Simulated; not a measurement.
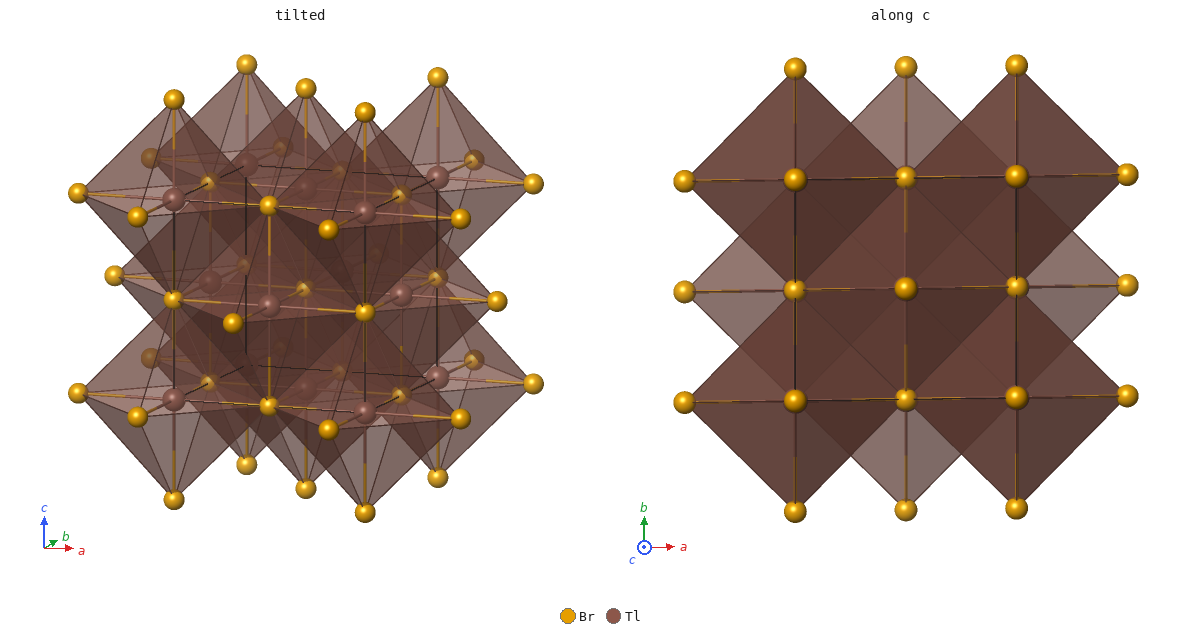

The crystal in a polyhedral representation, seen slightly off an axis and along the c axis. The parallelepiped is the drawn cell (a repeat of the simulation cell). A few atoms beyond the faces are included.

TlBr, a = 6.682 Å, b = 6.682 Å, c = 6.681 Å, α = 90.00°, β = 90.00°, γ = 89.14°. Strictly the space group is Immm (No. 71, within 0.01 Å). It is a distorted form of a face-centred cubic structure, space group Fm-3m (No. 225) within 0.25 Å: rock salt (NaCl type). The structure comes from a structure type filled with these elements by a generator (whether the compound takes this form wasn't checked). The cell was then strained or its atoms displaced on purpose. It was the input of a calculation with the program.

This one geometry was computed with an electronic-structure code (DFT, plane waves, PAW) at three levels of theory: HSE06, PBE and r2SCAN. It was relaxed with r2SCAN and then strained.

Q: How does the band gap change with the level of theory?

A: PBE: a gap of 2.14 eV, indirect; r2SCAN: a gap of 2.47 eV, indirect; HSE06: a gap of 2.83 eV, indirect.

Q: Collect the results in a table.

A:
| level | cutoff (eV) | k-mesh of the run's cell | gap (eV) | pressure (GPa) |
| --- | --- | --- | --- | --- |
| HSE06 | 420 | 4×4×4 | 2.83 | 0.6 |
| PBE | 420 | 6×6×6 | 2.14 | 0.7 |
| r2SCAN | 500 | 6×6×6 | 2.47 | 0.0 |

Gaps are taken on the k-mesh or band path of each run.

Wall times with 2 atoms in the input: PBE single point, 1.1 s; r2SCAN single point, 2.5 s; HSE06 single point, 19 s. They ran on 4 threads of Arm Neoverse V1. Launch command: `dft run input.yaml --threads 4 --pin off --max-ram 4608MiB --backend cpu --events-out ev --progress --plain --runs-dir out`. This isn't a like-for-like benchmark. The hosts were shared, and the program was a development build.
